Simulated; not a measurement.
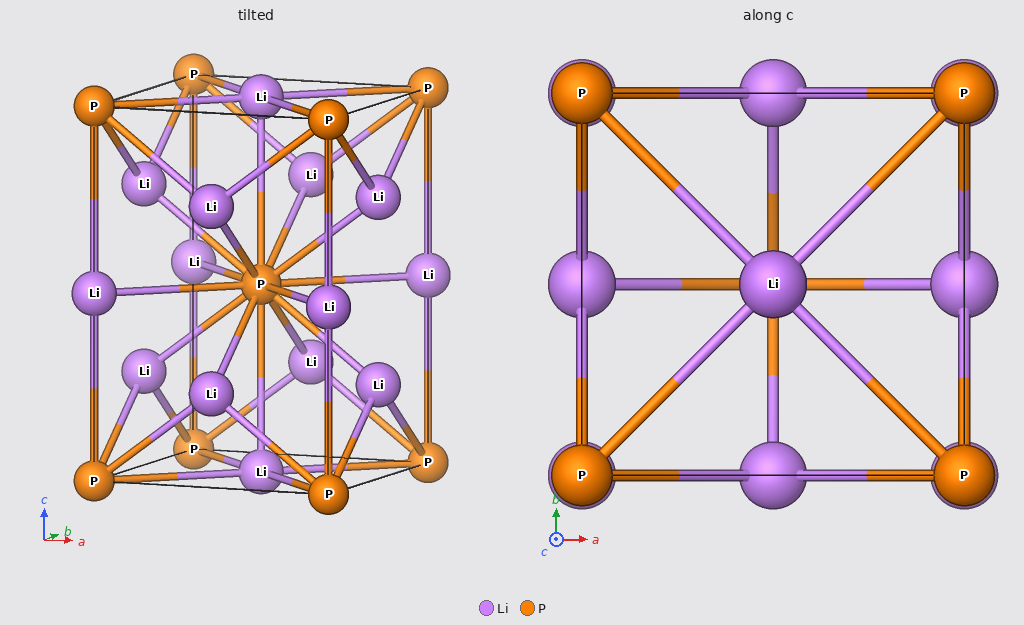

Structure drawing (ball-and-stick), viewed slightly off an axis and along the c axis. The edges of the conventional unit cell are marked.

Li3P, space group I4/mmm (No. 139), a = 4.090 Å, b = 4.090 Å, c = 6.077 Å, α = 90.00°, β = 90.00°, γ = 90.00°. The initial geometry was a structure type filled with these elements by a generator (whether the compound takes this form wasn't checked). The cell was then strained or its atoms displaced on purpose. It went into a calculation with the program.

This one geometry was computed with an electronic-structure code (DFT, plane waves, PAW) at three levels of theory: r2SCAN, PBE and HSE06. It was relaxed with r2SCAN and then strained.

How does the band gap change with the level of theory?

Answer. PBE: a gap of 1.43 eV, indirect; r2SCAN: a gap of 1.85 eV, indirect; HSE06: a gap of 2.08 eV, indirect.

Collect the results in a table.

Answer.
| level | cutoff (eV) | k-mesh of the run's cell | gap (eV) | pressure (GPa) |
| --- | --- | --- | --- | --- |
| r2SCAN | 500 | 8×8×8 | 1.85 | 1.3 |
| PBE | 420 | 8×8×8 | 1.43 | 1.4 |
| HSE06 | 420 | 6×6×6 | 2.08 | 0.6 |

Gaps are taken on the k-mesh, the band path or extra points of each run.

Wall-clock times with 4 atoms in the input: PBE single point, 0.95 s; r2SCAN single point, 2.6 s; HSE06 single point, 37 s. They ran on 4 threads (processor not recorded). The times give a sense of scale, and aren't a controlled comparison. The program was a development build.
